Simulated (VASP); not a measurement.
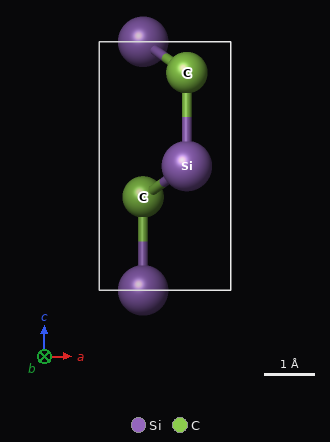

Fig. 1: The structure as given in the input (ball-and-stick view of the cell of the calculation, along the b axis).

## Band-structure calculation, with input and output: SiC

System: SiC (4 atoms in the cell).
Method: DFT, r2SCAN, plane waves, PAW (VASP 6.6.1).

The structure was built on a prototype by a generator. The geometry comes from this level: r2SCAN (a point of a series of strains). It belongs to a series of runs on one base structure; here: hydrostatic strain -1.0%.

## OSZICAR
```
N       E                     dE             d eps       ncg     rms          rms(c)
DAV:   1     0.147792916950E+02    0.14779E+02   -0.73451E+03  2432   0.926E+02
DAV:   2    -0.422651147562E+02   -0.57044E+02   -0.52136E+02  3392   0.163E+02
DAV:   3    -0.447207194964E+02   -0.24556E+01   -0.24462E+01  3176   0.307E+01
DAV:   4    -0.447375162068E+02   -0.16797E-01   -0.16794E-01  2976   0.311E+00
DAV:   5    -0.447376674068E+02   -0.15120E-03   -0.15120E-03  3144   0.281E-01    0.135E+01
DAV:   6    -0.385246415265E+02    0.62130E+01   -0.57614E+00  3112   0.148E+01    0.774E+00
DAV:   7    -0.385905434748E+02   -0.65902E-01   -0.13269E+00  3448   0.678E+00    0.337E+00
DAV:   8    -0.386102453599E+02   -0.19702E-01   -0.24855E-02  2728   0.131E+00    0.597E-01
DAV:   9    -0.386115978724E+02   -0.13525E-02   -0.49894E-03  3416   0.520E-01    0.201E-01
DAV:  10    -0.386117262207E+02   -0.12835E-03   -0.30049E-04  2752   0.112E-01    0.472E-02
DAV:  11    -0.386117225286E+02    0.36921E-05   -0.46085E-05  3224   0.530E-02    0.717E-03
DAV:  12    -0.386117233942E+02   -0.86559E-06   -0.37489E-06  2880   0.136E-02    0.458E-03
DAV:  13    -0.386117233908E+02    0.34411E-08   -0.22711E-07  3376   0.294E-03
   1 F= -.38611723E+02 E0= -.38611723E+02  d E =-.107015E-86
       N       E                     dE             ncg
DAV:   1     0.204717022333E+04   -0.22797E+04      192
DAV:   2     0.170432478479E+04   -0.34285E+03      272
DAV:   3     0.169128989521E+04   -0.13035E+02      256
DAV:   4     0.169120714323E+04   -0.82752E-01      224
DAV:   5     0.169120630735E+04   -0.83588E-03      240
DAV:   6     0.169120629480E+04   -0.12550E-04      248
DAV:   7     0.169120629456E+04   -0.24677E-06      240
DAV:   8     0.169120629455E+04   -0.53903E-08      200
```

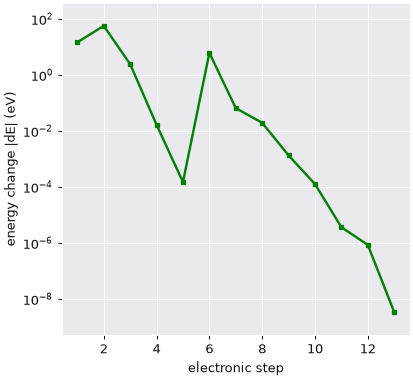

Fig. 2: Convergence of the self-consistent field: energy change |dE| against the electronic step. It takes 13 electronic steps. The density is held fixed in the first few steps, and dE rises again when its update begins.

## Parts of OUTCAR
```
k-points           NKPTS =     76   k-points in BZ     NKDIM =     76   number of bands    NBANDS=     16

   NELECT =      16.0000    total number of electrons

   dimension x,y,z NGX =    24 NGY =   24 NGZ =   40
   dimension x,y,z NGXF=    48 NGYF=   48 NGZF=   80

  energy-cutoff  :      520.00
  volume of cell :       40.12
      direct lattice vectors                 reciprocal lattice vectors
     3.044602677  0.000000000  0.000000000     0.328450082  0.189630743  0.000000000
    -1.522301338  2.636703263  0.000000000     0.000000000  0.379261487  0.000000000
     0.000000000  0.000000000  4.997627010     0.000000000  0.000000000  0.200094965

 k-points in reciprocal lattice and weights: KPOINTS created by Atomic Simulation Env
   0.00000000  0.00000000  0.00000000       0.001
   0.08333333 -0.00000000  0.00000000       0.007
   0.16666667 -0.00000000  0.00000000       0.007
   0.25000000 -0.00000000  0.00000000       0.007
   0.33333333 -0.00000000  0.00000000       0.007
   0.41666667  0.00000000  0.00000000       0.007
   0.50000000 -0.00000000  0.00000000       0.003
   0.08333333  0.08333333  0.00000000       0.007
   0.16666667  0.08333333  0.00000000       0.014
   0.25000000  0.08333333  0.00000000       0.014
   0.33333333  0.08333333  0.00000000       0.014
   0.41666667  0.08333333  0.00000000       0.014
   0.16666667  0.16666667  0.00000000       0.007
   0.25000000  0.16666667  0.00000000       0.014
   0.33333333  0.16666667  0.00000000       0.014
   0.41666667  0.16666667  0.00000000       0.007
   0.25000000  0.25000000  0.00000000       0.007
   0.33333333  0.25000000  0.00000000       0.014
   0.33333333  0.33333333  0.00000000       0.002
   0.00000000  0.00000000  0.16666667       0.002
   0.08333333 -0.00000000  0.16666667       0.014
   0.16666667 -0.00000000  0.16666667       0.014
   0.25000000 -0.00000000  0.16666667       0.014
   0.33333333 -0.00000000  0.16666667       0.014
   0.41666667  0.00000000  0.16666667       0.014
   0.50000000 -0.00000000  0.16666667       0.007
   0.08333333  0.08333333  0.16666667       0.014
   0.16666667  0.08333333  0.16666667       0.028
   0.25000000  0.08333333  0.16666667       0.028
   0.33333333  0.08333333  0.16666667       0.028
   0.41666667  0.08333333  0.16666667       0.028
   0.16666667  0.16666667  0.16666667       0.014
   0.25000000  0.16666667  0.16666667       0.028
   0.33333333  0.16666667  0.16666667       0.028
   0.41666667  0.16666667  0.16666667       0.014
   0.25000000  0.25000000  0.16666667       0.014
   0.33333333  0.25000000  0.16666667       0.028
   0.33333333  0.33333333  0.16666667       0.005
   0.00000000  0.00000000  0.33333333       0.002
   0.08333333 -0.00000000  0.33333333       0.014
   0.16666667 -0.00000000  0.33333333       0.014
   0.25000000 -0.00000000  0.33333333       0.014
   0.33333333 -0.00000000  0.33333333       0.014
   0.41666667  0.00000000  0.33333333       0.014
   0.50000000 -0.00000000  0.33333333       0.007
   0.08333333  0.08333333  0.33333333       0.014
   0.16666667  0.08333333  0.33333333       0.028
   0.25000000  0.08333333  0.33333333       0.028
   0.33333333  0.08333333  0.33333333       0.028
   0.41666667  0.08333333  0.33333333       0.028
   0.16666667  0.16666667  0.33333333       0.014
   0.25000000  0.16666667  0.33333333       0.028
   0.33333333  0.16666667  0.33333333       0.028
   0.41666667  0.16666667  0.33333333       0.014
   0.25000000  0.25000000  0.33333333       0.014
   0.33333333  0.25000000  0.33333333       0.028
   0.33333333  0.33333333  0.33333333       0.005
   0.00000000  0.00000000  0.50000000       0.001
   0.08333333 -0.00000000  0.50000000       0.007
   0.16666667 -0.00000000  0.50000000       0.007
   0.25000000 -0.00000000  0.50000000       0.007
   0.33333333 -0.00000000  0.50000000       0.007
   0.41666667  0.00000000  0.50000000       0.007
   0.50000000 -0.00000000  0.50000000       0.003
   0.08333333  0.08333333  0.50000000       0.007
   0.16666667  0.08333333  0.50000000       0.014
   0.25000000  0.08333333  0.50000000       0.014
   0.33333333  0.08333333  0.50000000       0.014
   0.41666667  0.08333333  0.50000000       0.014
   0.16666667  0.16666667  0.50000000       0.007
   0.25000000  0.16666667  0.50000000       0.014
   0.33333333  0.16666667  0.50000000       0.014
   0.41666667  0.16666667  0.50000000       0.007
   0.25000000  0.25000000  0.50000000       0.007
   0.33333333  0.25000000  0.50000000       0.014
   0.33333333  0.33333333  0.50000000       0.002

 E-fermi :   8.6275

 k-point     1 :       0.0000    0.0000    0.0000
  band No.  band energies     occupation
      1      -8.1115      2.00000
      2      -4.3698      2.00000
      3      -0.6772      2.00000
      4       7.0906      2.00000
      5       7.0906      2.00000
      6       8.3752      2.00000
      7       8.4901      2.00000
      8       8.4901      2.00000
      9      14.1450      0.00000
     10      15.6028      0.00000
     11      15.8770      0.00000
     12      15.8770      0.00000
     13      17.1072      0.00000
     14      18.2974      0.00000
     15      18.2974      0.00000
     16      20.6514      0.00000

 k-point     2 :       0.0833   -0.0000    0.0000
  band No.  band energies     occupation
      1      -7.9835      2.00000
      2      -4.2620      2.00000
      3      -0.5580      2.00000
      4       6.3846      2.00000
      5       6.8654      2.00000
      6       8.0101      2.00000
      7       8.2945      2.00000
      8       8.4212      2.00000
      9      14.5374      0.00000
     10      15.4715      0.00000
     11      16.0263      0.00000
     12      16.1508      0.00000
     13      17.3144      0.00000
     14      18.0340      0.00000
     15      18.6237      0.00000
     16      19.6676      0.00000

 k-point     3 :       0.1667   -0.0000    0.0000
  band No.  band energies     occupation
      1      -7.6033      2.00000
      2      -3.9493      2.00000
      3      -0.2092      2.00000
      4       4.8256      2.00000
      5       6.3562      2.00000
      6       6.8411      2.00000
      7       7.9982      2.00000
      8       8.1899      2.00000
      9      14.0514      0.00000
     10      16.0885      0.00000
     11      16.4042      0.00000
     12      16.7194      0.00000
     13      16.7307      0.00000
     14      18.4671      0.00000
     15      18.9356      0.00000
     16      19.2650      0.00000

 k-point     4 :       0.2500   -0.0000    0.0000
  band No.  band energies     occupation
      1      -6.9835      2.00000
      2      -3.4741      2.00000
      3       0.3253      2.00000
      4       3.1084      2.00000
      5       5.3765      2.00000
      6       5.8033      2.00000
      7       7.4296      2.00000
      8       7.8530      2.00000
      9      13.1535      0.00000
     10      14.9392      0.00000
     11      16.6878      0.00000
     12      16.8992      0.00000
     13      17.4545      0.00000
     14      18.6943      0.00000
     15      19.5751      0.00000
     16      20.2058      0.00000

 k-point     5 :       0.3333   -0.0000    0.0000
  band No.  band energies     occupation
      1      -6.1554      2.00000
      2      -2.9713      2.00000
      3       0.7304      2.00000
      4       1.9070      2.00000
      5       3.8852      2.00000
      6       5.3457      2.00000
      7       6.5727      2.00000
      8       7.5285      2.00000
      9      12.4179      0.00000
     10      13.9231      0.00000
     11      16.5801      0.00000
     12      16.6289      0.00000
     13      17.9085      0.00000
     14      19.3383      0.00000
     15      20.5052      0.00000
     16      21.8991      0.00000

 [... the levels of 70 k-points are left out ...]

 k-point    76 :       0.3333    0.3333    0.5000
  band No.  band energies     occupation
      1      -3.1120      2.00000
      2      -3.1120      2.00000
      3       0.4048      2.00000
      4       0.4048      2.00000
      5       2.5105      2.00000
      6       2.5105      2.00000
      7       6.6521      2.00000
      8       6.6521      2.00000
      9      14.2482      0.00000
     10      14.2482      0.00000
     11      15.1225      0.00000
     12      15.1225      0.00000
     13      20.0657      0.00000
     14      20.0657      0.00000
     15      21.0429      0.00000
     16      21.0429      0.00000

  Total        1.7845789      1.7845789      1.7434857     -0.0000000      0.0000000      0.0000000
  in kB       71.2673518     71.2673518     69.6262873     -0.0000000      0.0000000      0.0000000
  external PRESSURE =      70.7203303 kB  Pullay stress =       0.0000000 kB

 POSITION                                       TOTAL-FORCE (eV/Angst)
 -----------------------------------------------------------------------------------
      0.00000      1.75780      4.99564         0.000000     -0.000000      0.003904
      1.52230      0.87890      2.49683        -0.000000     -0.000000      0.003904
      0.00000      1.75780      1.87609         0.000000     -0.000000     -0.003904
      1.52230      0.87890      4.37491        -0.000000      0.000000     -0.003904
 -----------------------------------------------------------------------------------
    total drift:                                0.000000      0.000000      0.000455

  FREE ENERGIE OF THE ION-ELECTRON SYSTEM (eV)
  ---------------------------------------------------
  free  energy   TOTEN  =       -38.6117233908 eV

  energy  without entropy=      -38.6117233908  energy(sigma->0) =      -38.61172339
```

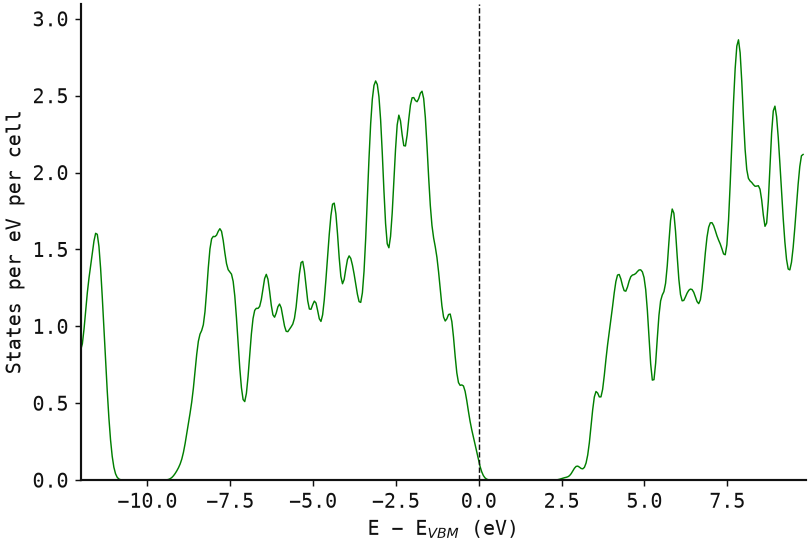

Fig. 3: Density of states (the curve is built from the levels of the k mesh with Gaussians 0.3 eV wide, which also blur the band edges), with energies from the valence-band top. There is a gap of 2.61 eV on the k-point mesh. Small ripples come from the finite k-point mesh.

This output came from the following input.

## INCAR
```
ENCUT = 520.000000
SIGMA = 0.010000
EDIFF = 1.00e-07
ALGO = Normal
METAGGA = R2SCAN
PREC = Accurate
IBRION = -1
ISIF = 2
ISMEAR = 0
NBANDS = 16
NELM = 120
NSW = 0
LASPH = .TRUE.
LCHARG = .TRUE.
LELF = .TRUE.
LWAVE = .FALSE.
LREAL = .FALSE.
```

## KPOINTS
```
KPOINTS created by Atomic Simulation Environment
0
Gamma
12 12 6
0 0 0
```

## KPOINTS_OPT
```
special points
6
Reciprocal
0.0000000000 0.0000000000 0.0000000000 1
0.5000000000 0.0000000000 0.0000000000 1
0.3333333333 0.3333333333 0.0000000000 1
0.0000000000 0.0000000000 0.5000000000 1
0.5000000000 0.0000000000 0.5000000000 1
0.3333333333 0.3333333333 0.5000000000 1
```

## POSCAR
```
Si C
 1.0000000000000000
     3.0446026768352743    0.0000000000000000    0.0000000000000000
    -1.5223013384176372    2.6367032625694513    0.0000000000000000
     0.0000000000000000    0.0000000000000000    4.9976270101000004
 Si  C
   2   2
Cartesian
 -0.0000000000000000  1.7578021750463011 -0.0019828898376852
  1.5223013384176367  0.8789010875231505  2.4968306152123150
 -0.0000000000000000  1.7578021750463011  1.8760930186251852
  1.5223013384176367  0.8789010875231505  4.3749065236751852
```

Command:
```bash
mpirun -np 1 vasp_std
```

## Results in brief

- outcome: converged
- space group (tolerance 0.01 Å): P6₃mc (186)
- electrons treated: 16
- free energy: −38.6117 eV
- Fermi energy: 8.627 eV
- band gap: 2.61 eV
- pressure: 7.07 GPa
- largest force (length of the vector): 0.004 eV/Å
- hardware: 1 CPU thread, shared host
- wall time: 2.1 min
- peak memory: 0.21 GiB

## Remarks

The cell is under a pressure of 7.1 GPa at this level, so it is not at its volume of zero pressure.

Hardware used: one MPI rank of Intel Xeon Platinum 8488C. The machine was shared with other jobs.
